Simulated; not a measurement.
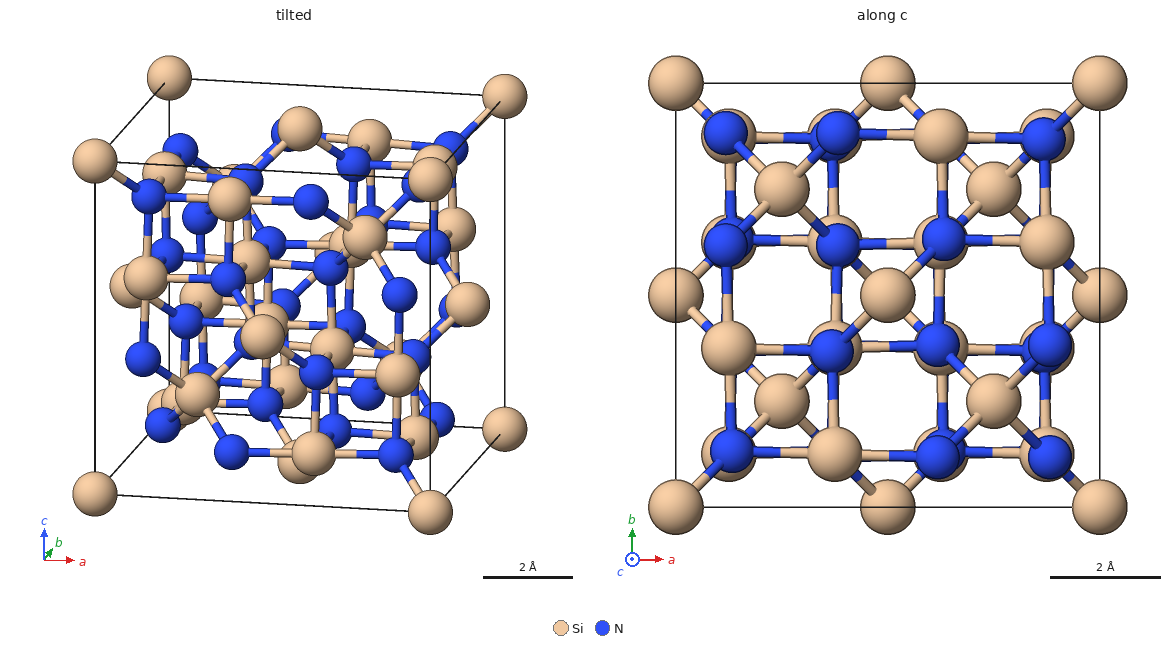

Ball-and-stick representation of a periodic structure, projected slightly off an axis and along the c axis. The lines enclose the conventional unit cell; boundary atoms appear with their images. Cell: a = 7.73 Å, b = 7.73 Å, c = 7.73 Å, α = 90.00°, β = 90.00°, γ = 90.00°.

It derives from a generated cell, made by putting these elements into a known structure type (the compound may or may not exist in this form). Atoms and cell were optimised with DFT, PAW plane waves, r2SCAN.

Question: Caption:

Answer: Formula: Si3N4. The symmetry is that of Fd-3m (No. 227), on a face-centred cubic lattice. The cell has 56 atoms, namely 24 Si, 32 N. About every N there are four Si at about 1.8 to 1.9 Å. Si takes two kinds of site: 16d with six N in an octahedral arrangement at about 1.9 Å; 8a with four N in a tetrahedral arrangement at about 1.8 Å. The bonds build a three-dimensional framework.

All computed values are from DFT, PAW plane waves, r2SCAN. Settings: a 500 eV plane-wave basis, k-points about 0.23 Å⁻¹ apart, Methfessel-Paxton smearing of 0.28 eV, no spin polarisation.

Question: Predict the gap.

Answer: An insulator at this level, with a gap of 4.03 eV on the k-mesh.

Question: What does a Bader analysis give?

Answer: Si +3.15 to +3.21 e; N -2.39 e.

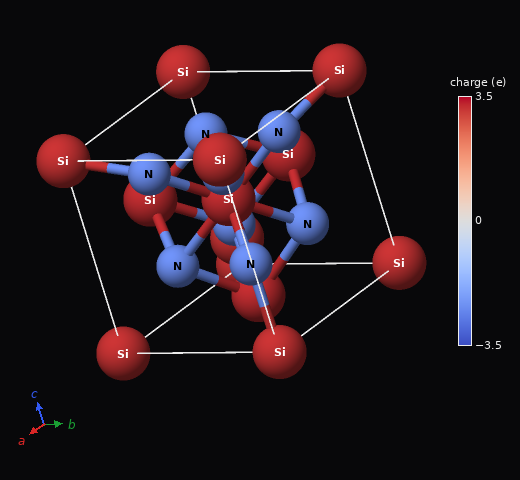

The atoms coloured by those charges. The run's cell of 14 atoms is drawn, so axes and origin can differ from the first picture.

Question: Is this the optimised geometry for these settings?

Answer: Yes. All forces vanish to within 0.01 eV/Å. The pressure is 0.0 GPa, close to zero.

Cost: the run behind this (14 atoms in its input) took 2.1 min of wall time on 2 threads (processor not recorded). Launch command: `dft run input.yaml --threads 2 --pin off --max-ram 3584MiB --backend cpu --events-out ev --progress --plain --runs-dir out`. The program was a development build.
